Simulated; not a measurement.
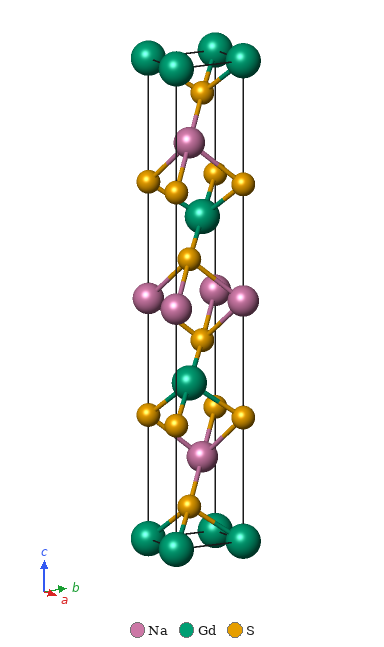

Shown here is a ball-and-stick view of the crystal, taken slightly off an axis. The conventional unit cell is drawn as a box.

The cell measures a = 4.04 Å, b = 4.04 Å, c = 20.02 Å, α = 90.00°, β = 90.00°, γ = 120.00°.

> Formula?

NaGdS2. The cell holds 3 Na, 3 Gd, 6 S, counting shared atoms by their share.

> To which lattice type does it belong?

Rhombohedral (trigonal R) lattice; the crystal system is trigonal.

> Structure type?

Α-NaFeO₂ type.

> In how many dimensions do the bonds extend?

With all bonds counted the structure is a three-dimensional framework. Leaving out the bonds to Na, what remains is GdS2 layers parallel to (001).

The structure comes from a structure type known for this compound. Earlier steps of the study, as a rule a relaxation of our own, may have changed the cell and positions, so they can lie some per cent off the listed ones. The program was used for an electronic-structure calculation on it.

Time and hardware: the r2SCAN single point behind this (4 atoms in its input) needed 2.4 min of wall time on 2 threads of Arm Neoverse N1, with a peak memory of 1 GiB. The host was shared with other jobs. The program was a development build.
